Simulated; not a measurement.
# Geometry relaxation, with input and output: Mg32O32H (charge +1) (part 1 of 2)

The run: geometry relaxation of Mg32O32H (defect cell, 65 atoms in the cell, total charge +1). Method and program: DFT, PBEsol, PAW, plane waves.

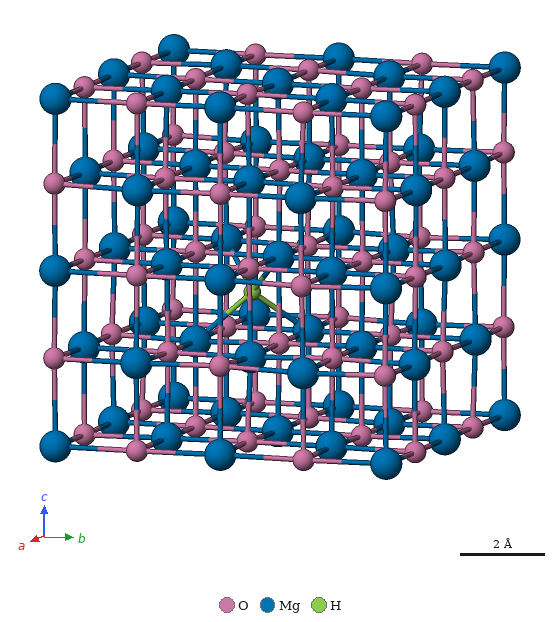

**Figure 1.** The starting structure (ball-and-stick view of the cell of the calculation, seen slightly off an axis).

The input
```yaml
crystal:
  lattice:
    - [8.428808, 0.000000, 0.000000]
    - [0.000000, 8.428808, 0.000000]
    - [0.000000, 0.000000, 8.428808]
  atoms:
    - { symbol: O, position: [0.252085, 0.996498, 0.998329] }
    - { symbol: O, position: [0.252935, 0.999806, 0.502915] }
    - { symbol: O, position: [0.247974, 0.499849, 0.001623] }
    - { symbol: O, position: [0.250781, 0.496296, 0.495407] }
    - { symbol: O, position: [0.750228, 0.001299, 0.997519] }
    - { symbol: O, position: [0.750194, 0.002478, 0.502407] }
    - { symbol: O, position: [0.750356, 0.494085, 0.002726] }
    - { symbol: O, position: [0.754656, 0.500227, 0.501945] }
    - { symbol: O, position: [0.003487, 0.250800, 0.999142] }
    - { symbol: O, position: [0.998662, 0.249009, 0.503006] }
    - { symbol: O, position: [0.998427, 0.752586, 0.997323] }
    - { symbol: O, position: [0.002145, 0.747944, 0.497544] }
    - { symbol: O, position: [0.503791, 0.249330, 0.998941] }
    - { symbol: O, position: [0.498670, 0.247828, 0.501079] }
    - { symbol: O, position: [0.500176, 0.749976, 0.996548] }
    - { symbol: O, position: [0.497372, 0.751955, 0.498297] }
    - { symbol: O, position: [0.999295, 0.999018, 0.252147] }
    - { symbol: O, position: [0.998173, 0.999371, 0.754701] }
    - { symbol: O, position: [0.000391, 0.500601, 0.255482] }
    - { symbol: O, position: [0.999638, 0.501664, 0.750891] }
    - { symbol: O, position: [0.502862, 0.995268, 0.251929] }
    - { symbol: O, position: [0.499778, 0.999660, 0.751320] }
    - { symbol: O, position: [0.500022, 0.500692, 0.250590] }
    - { symbol: O, position: [0.499465, 0.501770, 0.748618] }
    - { symbol: O, position: [0.250740, 0.250818, 0.251579] }
    - { symbol: O, position: [0.248631, 0.245055, 0.750580] }
    - { symbol: O, position: [0.251967, 0.748563, 0.251559] }
    - { symbol: O, position: [0.257130, 0.748686, 0.749574] }
    - { symbol: O, position: [0.749820, 0.254015, 0.247224] }
    - { symbol: O, position: [0.753688, 0.246531, 0.748110] }
    - { symbol: O, position: [0.749927, 0.751549, 0.255309] }
    - { symbol: O, position: [0.751891, 0.753292, 0.748171] }
    - { symbol: Mg, position: [0.001606, 0.003588, 0.999373] }
    - { symbol: Mg, position: [0.996654, 0.001071, 0.503598] }
    - { symbol: Mg, position: [0.999158, 0.501037, 0.999633] }
    - { symbol: Mg, position: [0.997958, 0.501254, 0.503102] }
    - { symbol: Mg, position: [0.499950, 0.000877, 0.999499] }
    - { symbol: Mg, position: [0.499540, 0.003077, 0.499516] }
    - { symbol: Mg, position: [0.500654, 0.496532, 0.997537] }
    - { symbol: Mg, position: [0.500161, 0.498995, 0.499754] }
    - { symbol: Mg, position: [0.250546, 0.251416, 0.003185] }
    - { symbol: Mg, position: [0.251444, 0.253205, 0.500860] }
    - { symbol: Mg, position: [0.251396, 0.744379, 0.996310] }
    - { symbol: Mg, position: [0.249247, 0.757147, 0.497303] }
    - { symbol: Mg, position: [0.750369, 0.250573, 0.999905] }
    - { symbol: Mg, position: [0.754727, 0.251743, 0.500796] }
    - { symbol: Mg, position: [0.751943, 0.748830, 0.001188] }
    - { symbol: Mg, position: [0.749847, 0.748626, 0.501723] }
    - { symbol: Mg, position: [0.247594, 0.003578, 0.250921] }
    - { symbol: Mg, position: [0.247053, 0.000356, 0.751012] }
    - { symbol: Mg, position: [0.251164, 0.499909, 0.251856] }
    - { symbol: Mg, position: [0.251508, 0.502678, 0.746585] }
    - { symbol: Mg, position: [0.750087, 0.999517, 0.249049] }
    - { symbol: Mg, position: [0.751166, 0.004304, 0.751494] }
    - { symbol: Mg, position: [0.748109, 0.502890, 0.245541] }
    - { symbol: Mg, position: [0.747206, 0.498782, 0.751365] }
    - { symbol: Mg, position: [0.003951, 0.248619, 0.251819] }
    - { symbol: Mg, position: [0.001327, 0.251978, 0.748373] }
    - { symbol: Mg, position: [0.000731, 0.752239, 0.247419] }
    - { symbol: Mg, position: [0.001254, 0.744821, 0.751121] }
    - { symbol: Mg, position: [0.498730, 0.246509, 0.243304] }
    - { symbol: Mg, position: [0.503655, 0.248193, 0.749848] }
    - { symbol: Mg, position: [0.499994, 0.749435, 0.253721] }
    - { symbol: Mg, position: [0.505720, 0.752786, 0.748834] }
    - { symbol: H, position: [0.374189, 0.373847, 0.374387] }
  symmetry: { detect: false }
kpoints:
  mp_grid: { grid: [1, 1, 1], shift: [0.25, 0.25, 0.25] }
hamiltonian:
  xc: pbesol
total_charge: 1
scf:
  occupations: { method: fermi_dirac, width: 0.01 }
relax:
  f_tol: 0.03
  max_steps: 80
  escape_saddle: false
  adjacent_minimum: "off"
output:
  forces: true
  eigenvalues: true
  populations: true
  charged_corrections: { epsilon: 9.8 }
```

The program's output
```
Pseudopotentials: kind: paw
Functional definition: PBEsol
  exchange = pbesol_x
  correlation = pbesol_c
Crystal: 65 atoms, lattice volume = 598.823 Å³
Basis set: ecut = 420 eV, 11753 PW (Γ), exchange–correlation on 120×120×120 points (8 copies of the dense FFT grid, shifted against one another)
Bands: 321, of which v1, the nominal top of the filled ones, is band 256 counted from 1 (255 counted from 0)
Symmetry: 1 space group operations
k-points: 1
Non-local potential: O, projectors of the file, l = 0: 2, l = 1: 2, l = 2: 1
Non-local potential: Mg, projectors of the file, l = 0: 3, l = 1: 2, l = 2: 1
Non-local potential: H, projectors of the file, l = 0: 2, l = 1: 1
PAW form: soft (Blöchl's): semilocal exchange-correlation on the pseudo side does not see the compensation charge
PAW frozen core: O, regenerated for the run's functional, and the local potential with it (the file was generated under x = pbe(κ = 0.804, μ = 0.2195149727645171), c = pbe(β = 0.06672455060314922))
PAW frozen core: Mg, regenerated for the run's functional, and the local potential with it (the file was generated under x = pbe(κ = 0.804, μ = 0.2195149727645171), c = pbe(β = 0.06672455060314922))
PAW one-centre angular grid: O, 110 points (default); XC on 64 Gauss nodes
PAW one-centre angular grid: Mg, 110 points (default); XC on 64 Gauss nodes
PAW one-centre angular grid: H, 110 points (default); XC on 64 Gauss nodes
Initial density: superposition of atomic densities (neutral atoms scaled as one to the charged cell's electrons: chi_scale 0, normalization atom), corrected by the library's trained network
Initial wavefunctions: pseudopotential atomic-orbital guess
Functional: x = pbesol(κ = 0.804, μ = 0.12345679012345678), c = pbesol(β = 0.046)
SCF iter   1: F=—  HF=-79250.601510 eV  |F-HF|=—  |Δ(HF+E_count)|=         —  Δρ=1.80e-2  dr2=2.88e0  ethr=1.77e-3  ⟨swp⟩=6.0  Hψ=1373  notcnv=0  defer=11
preconditioner: auto → Resta (q_TF=auto, 2.658 Å⁻¹)  ε∞=3.4  [insulator: Δε(μ)=3.788 eV  Ē_g=15.621 eV  σ=0.010 eV  W_gap=1.00  n_scr=178 (ndim 8)  ℏωp=24.3 eV  f_vac=0.000  D(μ)=0.00/eV (n_scr^D=0)  ε∞_Penn≈3.4]
SCF iter   2: F=—  HF=-79249.910143 eV  |F-HF|=—  |Δ(HF+E_count)|=   6.91e-1  Δρ=8.35e-3  dr2=8.66e-1  ethr=5.63e-4  ⟨swp⟩=2.0  Hψ=471  notcnv=0  defer=60
SCF iter   3: F=—  HF=-79249.607663 eV  |F-HF|=—  |Δ(HF+E_count)|=   3.02e-1  Δρ=1.63e-3  dr2=4.34e-2  ethr=1.69e-4  ⟨swp⟩=3.0  Hψ=504  notcnv=0  defer=60
SCF iter   4: F=—  HF=-79249.591224 eV  |F-HF|=—  |Δ(HF+E_count)|=   1.64e-2  Δρ=5.27e-4  dr2=2.75e-3  ethr=8.48e-6  ⟨swp⟩=3.0  Hψ=508  notcnv=0  defer=60
SCF iter   5: F=—  HF=-79249.582993 eV  |F-HF|=—  |Δ(HF+E_count)|=   8.23e-3  Δρ=9.80e-5  dr2=5.22e-5  ethr=5.37e-7  ⟨swp⟩=2.0  Hψ=490  notcnv=0  defer=60
SCF iter   6: F=-79249.582979 eV  HF=-79249.582982 eV  |F-HF|=2.60e-6  |Δ(HF+E_count)|=   1.17e-5  Δρ=2.67e-5  dr2=3.86e-6  ethr=4.39e-9  ⟨swp⟩=13.0  Hψ=2027  notcnv=0
SCF 1 converged in 6 iterations: F = -79249.582979 eV  dr2 = 3.86e-6
  greatest PAW one-centre occupation: 1.000 electrons in one spin orbital (limit 2), on the Mg atom at site 50 (counted from 0), in its partial waves of l = 0
relax step   1: F+E_penalty+E_count = -79249.58297918 eV  Δ(F+E_penalty+E_count) = +0.000e0 eV  max|allowed force component| = 1.823e0 eV/Å  Δτ_max = 0.0000 Å  (6 SCF iters, dr2 threshold 2.25e-5 eV, accepted)
Initial density: handed on by an earlier stage of this run
Initial wavefunctions: those handed on with the density
iter 1 solved again at ethr=4.08e-5 eV; its pass at ethr=3.10e-3 eV (dr2=2.09e-1 eV) is discarded
SCF iter   1: F=—  HF=-79250.776169 eV  |F-HF|=—  |Δ(HF+E_count)|=         —  Δρ=7.72e-3  dr2=2.10e-1  ethr=4.08e-5  ⟨swp⟩=2.0  Hψ=963  notcnv=0  defer=60
preconditioner: auto → Resta (q_TF=auto, 2.658 Å⁻¹)  ε∞=3.4  [insulator: Δε(μ)=3.795 eV  Ē_g=15.720 eV  σ=0.010 eV  W_gap=1.00  n_scr=178 (ndim 8)  ℏωp=24.3 eV  f_vac=0.000  D(μ)=0.00/eV (n_scr^D=0)  ε∞_Penn≈3.4]
SCF iter   2: F=—  HF=-79250.737698 eV  |F-HF|=—  |Δ(HF+E_count)|=   3.85e-2  Δρ=4.11e-3  dr2=6.05e-2  ethr=4.08e-5  ⟨swp⟩=2.0  Hψ=489  notcnv=0  defer=60
SCF iter   3: F=—  HF=-79250.717754 eV  |F-HF|=—  |Δ(HF+E_count)|=   1.99e-2  Δρ=3.22e-4  dr2=4.84e-4  ethr=1.18e-5  ⟨swp⟩=3.0  Hψ=495  notcnv=0  defer=60
iter 4 did not close the SCF: its close was put off for the readings that it lacked (scf_convergence_deferred on its scf_iter line)
SCF iter   4: F=-79250.717749 eV  HF=-79250.717772 eV  |F-HF|=2.30e-5  |Δ(HF+E_count)|=   1.79e-5  Δρ=8.00e-5  dr2=4.10e-5  ethr=9.45e-8  ⟨swp⟩=2.0  Hψ=595  notcnv=0  defer=60
iter 5 did not close the SCF: its close was put off for the readings that it lacked (scf_convergence_deferred on its scf_iter line)
SCF iter   5: F=-79250.717759 eV  HF=-79250.717761 eV  |F-HF|=2.31e-6  |Δ(HF+E_count)|=   1.11e-5  Δρ=1.78e-5  dr2=3.30e-6  ethr=8.02e-9  ⟨swp⟩=2.0  Hψ=389  notcnv=0  defer=60
SCF iter   6: F=-79250.717760 eV  HF=-79250.717760 eV  |F-HF|=1.34e-7  |Δ(HF+E_count)|=   7.38e-7  Δρ=5.97e-6  dr2=2.16e-7  ethr=6.44e-10  ⟨swp⟩=8.0  Hψ=1238  notcnv=0
SCF 2 converged in 6 iterations: F = -79250.717760 eV  dr2 = 2.16e-7
  greatest PAW one-centre occupation: 1.000 electrons in one spin orbital (limit 2), on the Mg atom at site 41 (counted from 0), in its partial waves of l = 0
relax step   2: F+E_penalty+E_count = -79250.71776000 eV  Δ(F+E_penalty+E_count) = -1.135e0 eV  max|allowed force component| = 8.291e-1 eV/Å  Δτ_max = 0.0875 Å  (6 SCF iters, dr2 threshold 1.00e-4 eV, accepted)
SCF iter   1: F=—  HF=-79251.065634 eV  |F-HF|=—  |Δ(HF+E_count)|=         —  Δρ=5.49e-3  dr2=1.09e-1  ethr=2.21e-4  ⟨swp⟩=4.0  Hψ=713  notcnv=0  defer=60
preconditioner: auto → Resta (q_TF=auto, 2.658 Å⁻¹)  ε∞=3.4  [insulator: Δε(μ)=4.864 eV  Ē_g=15.716 eV  σ=0.010 eV  W_gap=1.00  n_scr=178 (ndim 8)  ℏωp=24.3 eV  f_vac=0.000  D(μ)=0.00/eV (n_scr^D=0)  ε∞_Penn≈3.4]
relax step   3: F+E_penalty+E_count = -79251.02883141 eV  Δ(F+E_penalty+E_count) = -3.111e-1 eV  max|allowed force component| = 1.782e-1 eV/Å  Δτ_max = 0.0677 Å  (6 SCF iters, dr2 threshold 4.30e-5 eV, accepted)
preconditioner: auto → Resta (q_TF=auto, 2.658 Å⁻¹)  ε∞=3.4  [insulator: Δε(μ)=4.686 eV  Ē_g=15.717 eV  σ=0.010 eV  W_gap=1.00  n_scr=178 (ndim 8)  ℏωp=24.3 eV  f_vac=0.000  D(μ)=0.00/eV (n_scr^D=0)  ε∞_Penn≈3.4]
relax step   4: F+E_penalty+E_count = -79251.07511027 eV  Δ(F+E_penalty+E_count) = -4.628e-2 eV  max|allowed force component| = 2.449e-1 eV/Å  Δτ_max = 0.0563 Å  (6 SCF iters, dr2 threshold 1.98e-6 eV, accepted)
preconditioner: auto → Resta (q_TF=auto, 2.658 Å⁻¹)  ε∞=3.4  [insulator: Δε(μ)=4.969 eV  Ē_g=15.730 eV  σ=0.010 eV  W_gap=1.00  n_scr=178 (ndim 8)  ℏωp=24.3 eV  f_vac=0.000  D(μ)=0.00/eV (n_scr^D=0)  ε∞_Penn≈3.4]
relax step   5: F+E_penalty+E_count = -79251.29818871 eV  Δ(F+E_penalty+E_count) = -2.231e-1 eV  max|allowed force component| = 9.942e-1 eV/Å  Δτ_max = 0.1971 Å  (6 SCF iters, dr2 threshold 3.75e-6 eV, accepted)
preconditioner: auto → Resta (q_TF=auto, 2.658 Å⁻¹)  ε∞=3.4  [insulator: Δε(μ)=5.438 eV  Ē_g=15.761 eV  σ=0.010 eV  W_gap=1.00  n_scr=178 (ndim 8)  ℏωp=24.3 eV  f_vac=0.000  D(μ)=0.00/eV (n_scr^D=0)  ε∞_Penn≈3.4]
relax step   6: F+E_penalty+E_count = -79251.81824164 eV  Δ(F+E_penalty+E_count) = -5.201e-1 eV  max|allowed force component| = 1.390e0 eV/Å  Δτ_max = 0.1924 Å  (6 SCF iters, dr2 threshold 1.00e-4 eV, accepted)
preconditioner: auto → Resta (q_TF=auto, 2.658 Å⁻¹)  ε∞=3.4  [insulator: Δε(μ)=5.554 eV  Ē_g=15.823 eV  σ=0.010 eV  W_gap=1.00  n_scr=178 (ndim 8)  ℏωp=24.3 eV  f_vac=0.000  D(μ)=0.00/eV (n_scr^D=0)  ε∞_Penn≈3.4]
relax step   7: F+E_penalty+E_count = -79251.57812828 eV  Δ(F+E_penalty+E_count) = +2.401e-1 eV  max|allowed force component| = 5.713e0 eV/Å  Δτ_max = 0.1953 Å  (6 SCF iters, dr2 threshold 1.00e-4 eV, rejected (line search))
preconditioner: auto → Resta (q_TF=auto, 2.658 Å⁻¹)  ε∞=3.4  [insulator: Δε(μ)=5.500 eV  Ē_g=15.765 eV  σ=0.010 eV  W_gap=1.00  n_scr=178 (ndim 8)  ℏωp=24.3 eV  f_vac=0.000  D(μ)=0.00/eV (n_scr^D=0)  ε∞_Penn≈3.4]
relax step   8: F+E_penalty+E_count = -79252.09156906 eV  Δ(F+E_penalty+E_count) = -2.733e-1 eV  max|allowed force component| = 1.034e0 eV/Å  Δτ_max = 0.0955 Å  (7 SCF iters, accepted)
preconditioner: auto → Resta (q_TF=auto, 2.658 Å⁻¹)  ε∞=3.4  [insulator: Δε(μ)=5.512 eV  Ē_g=15.785 eV  σ=0.010 eV  W_gap=1.00  n_scr=178 (ndim 8)  ℏωp=24.3 eV  f_vac=0.000  D(μ)=0.00/eV (n_scr^D=0)  ε∞_Penn≈3.4]
relax step   9: F+E_penalty+E_count = -79252.20649515 eV  Δ(F+E_penalty+E_count) = -1.149e-1 eV  max|allowed force component| = 4.988e-1 eV/Å  Δτ_max = 0.1000 Å  (6 SCF iters, dr2 threshold 1.00e-4 eV, accepted)
SCF iter   1: F=—  HF=-79252.270342 eV  |F-HF|=—  |Δ(HF+E_count)|=         —  Δρ=6.07e-3  dr2=5.76e-2  ethr=1.04e-4  ⟨swp⟩=6.0  Hψ=855  notcnv=0  defer=60
preconditioner: auto → Resta (q_TF=auto, 2.658 Å⁻¹)  ε∞=3.4  [insulator: Δε(μ)=5.513 eV  Ē_g=15.792 eV  σ=0.010 eV  W_gap=1.00  n_scr=178 (ndim 8)  ℏωp=24.3 eV  f_vac=0.000  D(μ)=0.00/eV (n_scr^D=0)  ε∞_Penn≈3.4]
SCF iter   2: F=—  HF=-79252.258671 eV  |F-HF|=—  |Δ(HF+E_count)|=   1.17e-2  Δρ=3.21e-3  dr2=1.74e-2  ethr=1.12e-5  ⟨swp⟩=2.0  Hψ=503  notcnv=0  defer=60
SCF iter   3: F=—  HF=-79252.257182 eV  |F-HF|=—  |Δ(HF+E_count)|=   1.49e-3  Δρ=1.81e-4  dr2=1.71e-4  ethr=3.40e-6  ⟨swp⟩=2.0  Hψ=490  notcnv=0  defer=60
iter 4 did not close the SCF: its close was put off for the readings that it lacked (scf_convergence_deferred on its scf_iter line)
SCF iter   4: F=-79252.257173 eV  HF=-79252.257180 eV  |F-HF|=6.74e-6  |Δ(HF+E_count)|=   2.27e-6  Δρ=5.28e-5  dr2=1.58e-5  ethr=3.35e-8  ⟨swp⟩=2.0  Hψ=485  notcnv=0  defer=60
iter 5 did not close the SCF: its close was put off for the readings that it lacked (scf_convergence_deferred on its scf_iter line)
SCF iter   5: F=-79252.257176 eV  HF=-79252.257177 eV  |F-HF|=6.68e-7  |Δ(HF+E_count)|=   3.03e-6  Δρ=1.03e-5  dr2=9.64e-7  ethr=3.09e-9  ⟨swp⟩=2.0  Hψ=515  notcnv=0  defer=60
SCF iter   6: F=-79252.257176 eV  HF=-79252.257177 eV  |F-HF|=4.25e-8  |Δ(HF+E_count)|=   2.13e-7  Δρ=2.95e-6  dr2=6.99e-8  ethr=1.88e-10  ⟨swp⟩=7.0  Hψ=1183  notcnv=0
SCF 10 converged in 6 iterations: F = -79252.257176 eV  dr2 = 6.99e-8
relax step  10: F+E_penalty+E_count = -79252.25717647 eV  Δ(F+E_penalty+E_count) = -5.068e-2 eV  max|allowed force component| = 8.554e-2 eV/Å  Δτ_max = 0.1389 Å  (6 SCF iters, dr2 threshold 5.79e-5 eV, accepted)
SCF iter   1: F=—  HF=-79252.265897 eV  |F-HF|=—  |Δ(HF+E_count)|=         —  Δρ=4.99e-4  dr2=6.98e-4  ethr=1.02e-6  ⟨swp⟩=3.0  Hψ=519  notcnv=0  defer=60
preconditioner: auto → Resta (q_TF=auto, 2.658 Å⁻¹)  ε∞=3.4  [insulator: Δε(μ)=5.499 eV  Ē_g=15.788 eV  σ=0.010 eV  W_gap=1.00  n_scr=178 (ndim 8)  ℏωp=24.3 eV  f_vac=0.000  D(μ)=0.00/eV (n_scr^D=0)  ε∞_Penn≈3.4]
SCF iter   2: F=—  HF=-79252.265788 eV  |F-HF|=—  |Δ(HF+E_count)|=   1.09e-4  Δρ=2.63e-4  dr2=2.09e-4  ethr=1.36e-7  ⟨swp⟩=2.0  Hψ=412  notcnv=0  defer=60
SCF iter   3: F=—  HF=-79252.265775 eV  |F-HF|=—  |Δ(HF+E_count)|=   1.32e-5  Δρ=2.20e-5  dr2=1.94e-6  ethr=4.09e-8  ⟨swp⟩=2.0  Hψ=482  notcnv=0  defer=60
SCF iter   4: F=—  HF=-79252.258302 eV  |F-HF|=—  |Δ(HF+E_count)|=   7.47e-3  Δρ=1.64e-5  dr2=5.98e-7  ethr=3.78e-10  ⟨swp⟩=3.0  Hψ=609  notcnv=0  defer=60
iter 5 did not close the SCF: its close was put off for the readings that it lacked (scf_convergence_deferred on its scf_iter line)
SCF iter   5: F=-79252.258302 eV  HF=-79252.258302 eV  |F-HF|=5.01e-9  |Δ(HF+E_count)|=   4.18e-7  Δρ=3.56e-6  dr2=4.48e-8  ethr=1.17e-10  ⟨swp⟩=2.0  Hψ=514  notcnv=0  defer=60
SCF iter   6: F=-79252.258302 eV  HF=-79252.258302 eV  |F-HF|=1.40e-9  |Δ(HF+E_count)|=   1.80e-8  Δρ=7.15e-7  dr2=2.25e-9  ethr=8.76e-12  ⟨swp⟩=7.0  Hψ=1494  notcnv=0
SCF 11 converged in 6 iterations: F = -79252.258302 eV  dr2 = 2.25e-9
relax step  11: F+E_penalty+E_count = -79252.25830196 eV  Δ(F+E_penalty+E_count) = -1.125e-3 eV  max|allowed force component| = 8.480e-3 eV/Å  Δτ_max = 0.0062 Å  (6 SCF iters, accepted)
```

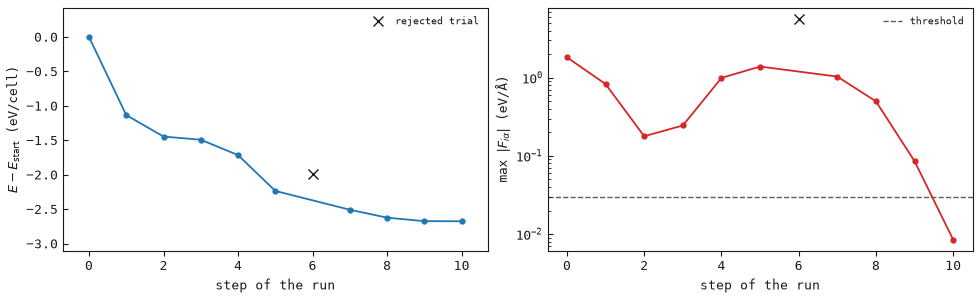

**Figure 2.** Progress of the relaxation, step by step (the first geometry is step 0 here and step 1 in the log).

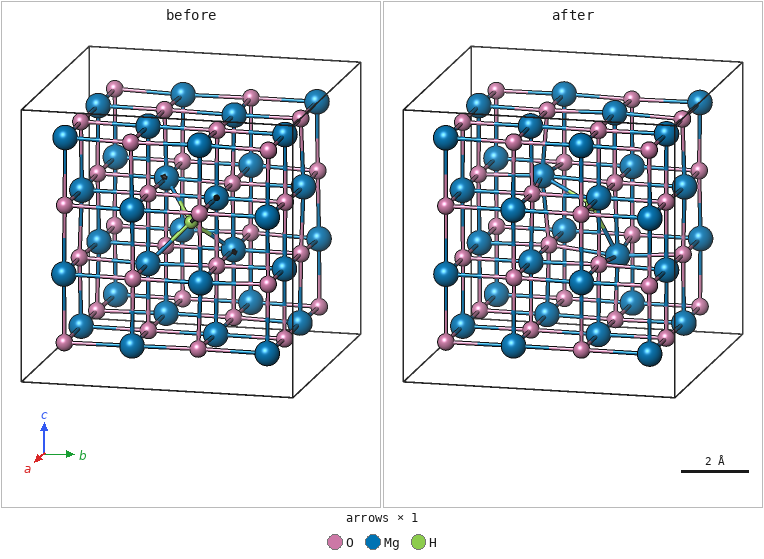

**Figure 3.** Before (left) and after (right) the relaxation, at one scale (ball-and-stick view of the cell of the calculation (origin shifted), seen slightly off an axis). The black arrows give the displacements, at true length. The energy falls by 2.675 eV per cell of the calculation in 10 geometry steps. Largest force component: 1.8 eV/Å at the start, 0.0085 eV/Å at the end. The line search rejected the trial step at point 6 (counted from 0) and went back. H65 moves most: 0.81 Å. Largest moves by element: H 0.81 Å, Mg 0.23 Å, O 0.06 Å. The lattice vectors keep their values. Among the contacts that change: O4–H65 1.785 → 0.991 Å, Mg61–H65 1.864 → 2.622 Å, O4–Mg42 2.049 → 2.279 Å, O8–Mg40 2.145 → 1.969 Å. New near contacts form: O4–H65 (1.79 → 0.99 Å). Near contacts open: Mg61–H65 (1.86 → 2.62 Å). Among the angles that change: Mg40–O14–Mg42 89.1° → 102.0°, Mg40–O23–Mg51 89.7° → 102.0°, Mg40–H65–Mg42 108.5° → 118.3°. (Atoms are counted from 1 in the order of the input.)

The PBEsol relaxation behind this (65 atoms in its input) took 65 s of wall time on 7 threads (processor not recorded). The program was a development build.
